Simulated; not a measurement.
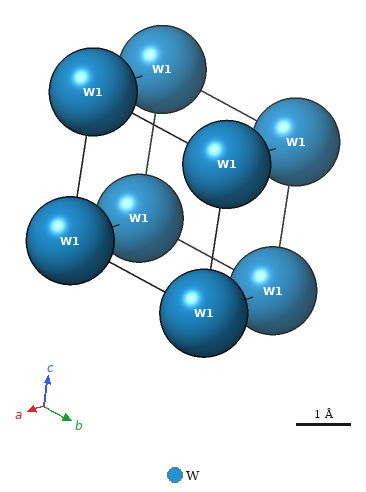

The structure of run 1 (spheres-only view of the reduced cell, seen slightly off an axis; atoms are numbered from 1 in the order of the input). An atom can appear more than once, as a periodic image.

## Two runs on W

System: W (Im-3m, 1 atom in the cell).
Method of run 1: DFT PBE, scalar-relativistic, plane waves, PAW, no spin polarisation.

The structure was made by a generator, so it may or may not be a known phase. Text and figures count atoms from 1; the logs count them from 0 in places.

**Input, run 1**
```yaml
crystal:
  lattice:
    - [0.0, 2.3240106421, 2.323821527]
    - [1.6432221194, 0.0, 2.323821527]
    - [1.6432221194, 2.3240106421, 0.0]
  atoms:
    - { symbol: W, position: [0.0, 0.0, 0.0] }
basis:
  ecutwfc: 420
kpoints:
  mp_grid: { grid: [24, 24, 24] }
hamiltonian:
  xc: pbe
scf:
  occupations: { method: gaussian, width: 0.1 }
output:
  forces: true
  stress: true
  eigenvalues: true
  write_density: true
  write_potential: true
  elf: true
  volumetric_format: npy
relax:
  adjacent_minimum: "off"
  f_tol: 0.01
  max_steps: 30
  cell: { stress_tol: 0.1, fix: [volume] }
```

Command:
```bash
dft run input.yaml --threads 1 --pin off --max-ram 2560MiB --backend cpu --events-out ev --progress --plain --runs-dir out
```

Hardware: 1 thread of Arm Neoverse N1, 60 GiB of memory available, shared host.

**Output, shortened to warnings, some set-up lines, iterations and results (run 1)**
```
Basis set: ecut = 420 eV, 369 PW (Γ), exchange–correlation on 48×40×40 points (8 copies of the dense FFT grid, shifted against one another)
Symmetry: 8 space group operations
k-points: 1963 of 13824
Initial density: superposition of atomic densities (neutral atoms: chi_scale 0, normalization atom), corrected by the library's trained network
[...]
SCF iter   1: F=—  HF=-10384.696257 eV  |F-HF|=—  |Δ(HF+E_count)|=         —  Δρ=1.40e-3  dr2=8.74e-5  ethr=1.77e-3  ⟨swp⟩=5.0  Hψ=113249  notcnv=0
SCF iter   2: F=—  HF=-10384.696227 eV  |F-HF|=—  |Δ(HF+E_count)|=   2.94e-5  Δρ=7.73e-4  dr2=3.01e-5  ethr=6.24e-7  ⟨swp⟩=2.2  Hψ=49869  notcnv=0
SCF iter   3: F=—  HF=-10384.696267 eV  |F-HF|=—  |Δ(HF+E_count)|=   3.96e-5  Δρ=2.69e-4  dr2=1.14e-5  ethr=2.15e-7  ⟨swp⟩=2.0  Hψ=33354  notcnv=0
SCF iter   4: F=—  HF=-10384.696262 eV  |F-HF|=—  |Δ(HF+E_count)|=   5.02e-6  Δρ=8.45e-5  dr2=8.96e-7  ethr=8.11e-8  ⟨swp⟩=3.0  Hψ=34710  notcnv=0
SCF iter   5: F=-10384.696261 eV  HF=-10384.696262 eV  |F-HF|=6.52e-8  |Δ(HF+E_count)|=   3.80e-7  Δρ=2.88e-5  dr2=8.43e-8  ethr=6.40e-9  ⟨swp⟩=3.0  Hψ=35438  notcnv=0
SCF iter   6: F=-10384.696261 eV  HF=-10384.696261 eV  |F-HF|=2.36e-11  |Δ(HF+E_count)|=   3.74e-8  Δρ=5.86e-7  dr2=3.75e-11  ethr=6.02e-10  ⟨swp⟩=6.0  Hψ=119737  notcnv=0
SCF 1 converged in 6 iterations: F = -10384.696261 eV  dr2 = 3.75e-11
relax step   1: F+E_penalty+E_count = -10384.69626147 eV  Δ(F+E_penalty+E_count) = +0.000e0 eV  max|allowed force component| = 0.000e0 eV/Å  Δτ_max = 0.0000 Å  P = -23.655 …
SCF iter   1: F=—  HF=-10384.696262 eV  |F-HF|=—  |Δ(HF+E_count)|=         —  Δρ=5.37e-7  dr2=3.95e-11  ethr=2.85e-8  ⟨swp⟩=3.1  Hψ=177110  notcnv=0
SCF iter   2: F=—  HF=-10384.696261 eV  |F-HF|=—  |Δ(HF+E_count)|=   1.02e-6  Δρ=2.70e-7  dr2=4.00e-12  ethr=1.00e-12  ⟨swp⟩=9.0  Hψ=126376  notcnv=0
SCF iter   3: F=-10384.696261 eV  HF=-10384.696261 eV  |F-HF|=3.64e-12  |Δ(HF+E_count)|=  3.64e-12  Δρ=1.14e-7  dr2=7.07e-13  ethr=1.00e-12  ⟨swp⟩=3.0  Hψ=76507  notcnv=0
SCF 2 converged in 3 iterations: F = -10384.696261 eV  dr2 = 7.07e-13
relax step   2: F+E_penalty+E_count = -10384.69626147 eV  Δ(F+E_penalty+E_count) = -9.095e-12 eV  max|allowed force component| = 0.000e0 eV/Å  Δτ_max = 0.0000 Å  P = -23.655 …
basis re-selected at this cell: Δ(F+E_penalty+E_count) = -9.095e-12 eV, ΔP = -0.000 GPa vs the last step (what re-selecting the basis moved, of the pressure what is left beyond the Pulay correction that the steps carried, after the strain that the cell walked since its last selection, with what the …
SCF converged after 3 iterations
Free energy (F): -10384.696261 eV
Harris-Foulkes:  -10384.696261 eV  (|F-HF|=3.64e-12)
Internal energy: -10384.694464 eV  (E = F + TS)
E sigma→0 (E₀):  -10384.695363 eV
Entropy (-TS):   -0.001798 eV (-1.798 meV/atom)
Fermi energy:    19.893050 eV
--- Per-component energies (eV) ---
  E_band       = -118.966238
  E_kinetic    = 445.061509
  E_local      = -676.657443  (includes V_loc(G=0)·N_el)
  E_nonlocal   = -0.051426
  E_hartree    = 236.837166
  E_xc         = -265.224306
  E_vxc        = -236.511632  (∫ρ·V_xc dr)
  E_paw        = -8562.032599  (= ΣΔE_a)
  E_vpaw       = -124.481516  (= ΣTr[D̂ρ^β])
  E_aug_tail   = -0.000060  (compensation charges beyond the density's cutoff)
  E_ewald      = -1562.627304
  E_smearing   = -0.001798  (= −TS)
  E_closure    = -0.000000  (closes the sum)
  Σ components = -10384.696261   (vs F -10384.696261, Δ=0.00e0)
--- Forces (eV/Å), atoms counted from 1 ---
  atom   1  W     -0.00000000    -0.00000000     0.00000000
  max |Σ_I F_I| component: 2.37e-30 eV/Å
--- Stress (GPa, compression-positive) ---
      -23.651414       0.000000       0.000000
        0.000000     -23.665692      -0.000000
        0.000000      -0.000000     -23.648077
  P = ⅓ Tr σ = -23.6551 GPa (-236.551 kbar)
--- Relaxed structure (1 steps of the walk, 1 accepted, 1 SCFs on fresh bases) ---
  F+E_penalty+E_count = -10384.69626147 eV   max|allowed force component| = 0.000e0 eV/Å   (the final SCF, on the basis selected at the relaxed cell)
  cell:  # Å, volume = 17.7487 Å³
    - [0.0, 2.3240106421, 2.323821527]
    - [1.6432221194, 0.0, 2.323821527]
    - [1.6432221194, 2.3240106421, 0.0]
  atoms:
    - { symbol: W, position: [0.0, 0.0, 0.0] }
```

For run 2 the input was changed thus:
```diff
-  ecutwfc: 420
+  ecutwfc: "400 eV"
+  hubbard: { sites: [{ species: W, l: d, u_eff: 2.0 }], double_counting: fll }
-  write_density: true
-  write_potential: true
-  elf: true
-  volumetric_format: npy
```

Predict how the results change.

The total energies belong to different models, so their difference says nothing on which is more stable or more accurate. The pressure goes from −23.66 to −22.49 GPa. The number of SCF iterations is the same. On the same kind of shared host run 2 took about 1.5 times as long.

**Output, shortened to warnings, some set-up lines, iterations and results (run 2)**
```
Warning: basis.ecutwfc = 400 eV is below the records' recommended 420 eV, and the density's cutoff is lower with it unless basis.ecutrho_ratio is high enough to keep the records' density cutoff: compare with a run at a higher cutoff
Basis set: ecut = 400 eV, 321 PW (Γ), exchange–correlation on 48×40×40 points (8 copies of the dense FFT grid, shifted against one another)
Symmetry: 8 space group operations
k-points: 1963 of 13824
Initial density: superposition of atomic densities (chi_scale 0.1, normalization cell)
[...]
SCF iter   1: F=—  HF=-10382.340244 eV  |F-HF|=—  |Δ(HF+E_count)|=         —  Δρ=6.42e-2  dr2=6.63e-1  ethr=3.10e-3  ⟨swp⟩=5.1  Hψ=112683  notcnv=0
SCF iter   2: F=—  HF=-10382.214250 eV  |F-HF|=—  |Δ(HF+E_count)|=   1.26e-1  Δρ=2.51e-2  dr2=4.17e-2  ethr=3.10e-3  ⟨swp⟩=2.8  Hψ=55512  notcnv=0  defer=85
SCF iter   3: F=—  HF=-10382.256771 eV  |F-HF|=—  |Δ(HF+E_count)|=   4.25e-2  Δρ=8.58e-3  dr2=4.15e-3  ethr=2.98e-4  ⟨swp⟩=1.6  Hψ=23537  notcnv=0  defer=85
SCF iter   4: F=—  HF=-10382.264130 eV  |F-HF|=—  |Δ(HF+E_count)|=   7.36e-3  Δρ=6.93e-4  dr2=3.13e-5  ethr=2.96e-5  ⟨swp⟩=1.0  Hψ=21862  notcnv=0  defer=85
SCF iter   5: F=—  HF=-10382.264181 eV  |F-HF|=—  |Δ(HF+E_count)|=   5.10e-5  Δρ=4.45e-5  dr2=1.64e-7  ethr=2.24e-7  ⟨swp⟩=2.0  Hψ=32694  notcnv=0  defer=85
SCF iter   6: F=-10382.264181 eV  HF=-10382.264181 eV  |F-HF|=1.96e-9  |Δ(HF+E_count)|=   2.54e-7  Δρ=5.00e-6  dr2=3.19e-9  ethr=7.14e-10  ⟨swp⟩=5.3  Hψ=92324  notcnv=0
SCF 1 converged in 6 iterations: F = -10382.264181 eV  dr2 = 3.19e-9
relax step   1: F+E_penalty+E_count = -10382.26418139 eV  Δ(F+E_penalty+E_count) = +0.000e0 eV  max|allowed force component| = 0.000e0 eV/Å  Δτ_max = 0.0000 Å  P = -22.485 …
SCF iter   1: F=—  HF=-10382.264182 eV  |F-HF|=—  |Δ(HF+E_count)|=         —  Δρ=5.18e-6  dr2=3.33e-9  ethr=2.91e-8  ⟨swp⟩=3.0  Hψ=176385  notcnv=0
SCF iter   2: F=—  HF=-10382.264181 eV  |F-HF|=—  |Δ(HF+E_count)|=   3.57e-7  Δρ=1.76e-6  dr2=1.49e-10  ethr=2.38e-11  ⟨swp⟩=2.4  Hψ=35846  notcnv=0
SCF iter   3: F=-10382.264181 eV  HF=-10382.264181 eV  |F-HF|=3.64e-12  |Δ(HF+E_count)|=  1.82e-12  Δρ=5.99e-7  dr2=1.41e-11  ethr=1.00e-12  ⟨swp⟩=5.5  Hψ=85291  notcnv=0
SCF 2 converged in 3 iterations: F = -10382.264181 eV  dr2 = 1.41e-11
relax step   2: F+E_penalty+E_count = -10382.26418139 eV  Δ(F+E_penalty+E_count) = -8.877e-10 eV  max|allowed force component| = 0.000e0 eV/Å  Δτ_max = 0.0000 Å  P = -22.485 …
basis re-selected at this cell: Δ(F+E_penalty+E_count) = -8.877e-10 eV, ΔP = -0.000 GPa vs the last step (what re-selecting the basis moved, of the pressure what is left beyond the Pulay correction that the steps carried, after the strain that the cell walked since its last selection, with what the …
SCF converged after 3 iterations
Free energy (F): -10382.264181 eV
Harris-Foulkes:  -10382.264181 eV  (|F-HF|=3.64e-12)
Internal energy: -10382.262365 eV  (E = F + TS)
E sigma→0 (E₀):  -10382.263273 eV
Entropy (-TS):   -0.001816 eV (-1.816 meV/atom)
Fermi energy:    19.864768 eV
--- Per-component energies (eV) ---
  E_band       = -118.994309
  E_kinetic    = 445.129939
  E_local      = -676.688312  (includes V_loc(G=0)·N_el)
  E_nonlocal   = -0.095487
  E_hartree    = 236.894001
  E_xc         = -265.259668
  E_vxc        = -236.552558  (∫ρ·V_xc dr)
  E_hubbard    = 2.417040  (on-site DFT+U / exact-exchange correction)
  E_vhub       = -0.097486  (the Hubbard potential's part of the band-sum identity)
  E_paw        = -8562.032479  (= ΣΔE_a)
  E_vpaw       = -124.478336  (= ΣTr[D̂ρ^β])
  E_aug_tail   = -0.000093  (compensation charges beyond the density's cutoff)
  E_ewald      = -1562.627304
  E_smearing   = -0.001816  (= −TS)
  E_closure    = -0.000000  (closes the sum)
  Σ components = -10382.264181   (vs F -10382.264181, Δ=0.00e0)
--- Forces (eV/Å), atoms counted from 1 ---
  atom   1  W     -0.00000000     0.00000000     0.00000000
  max |Σ_I F_I| component: 2.96e-30 eV/Å
--- Stress (GPa, compression-positive) ---
      -22.481721       0.000000       0.000000
        0.000000     -22.496681      -0.000000
        0.000000      -0.000000     -22.477850
  P = ⅓ Tr σ = -22.4854 GPa (-224.854 kbar)
Occupation matrices written to [file]
--- Relaxed structure (1 steps of the walk, 1 accepted, 1 SCFs on fresh bases) ---
  F+E_penalty+E_count = -10382.26418139 eV   max|allowed force component| = 0.000e0 eV/Å   (the final SCF, on the basis selected at the relaxed cell)
  cell:  # Å, volume = 17.7487 Å³
    - [0.0, 2.3240106421, 2.323821527]
    - [1.6432221194, 0.0, 2.323821527]
    - [1.6432221194, 2.3240106421, 0.0]
  atoms:
    - { symbol: W, position: [0.0, 0.0, 0.0] }
```

**The two runs side by side**

| quantity | run 1 | run 2 |
| --- | --- | --- |
| outcome | converged | converged |
| free energy per atom (eV) | −10384.6963 | −10382.2642 |
| energy per atom, smearing taken to zero (eV) | −10384.6954 | −10382.2633 |
| gap on the mesh (eV) | 0.00 | 0.00 |
| pressure (GPa) | −23.66 | −22.49 |
| largest force (eV/Å) | 0.000 | 0.000 |
| SCF iterations | 9 | 9 |
| irreducible k-points | 1963 | 1963 |
| wall time (shared host) | 1.7 min | 2.5 min |

For both runs: Spin–orbit coupling is left out, which matters for W. For run 1: The cell is under a tension of 24 GPa at this level, so it is not at its volume of zero pressure. For run 2: These settings are looser than, or depart from, a standard set-up, so the numbers are not reference values for this system. Warnings: the cutoff is below the recommended one.
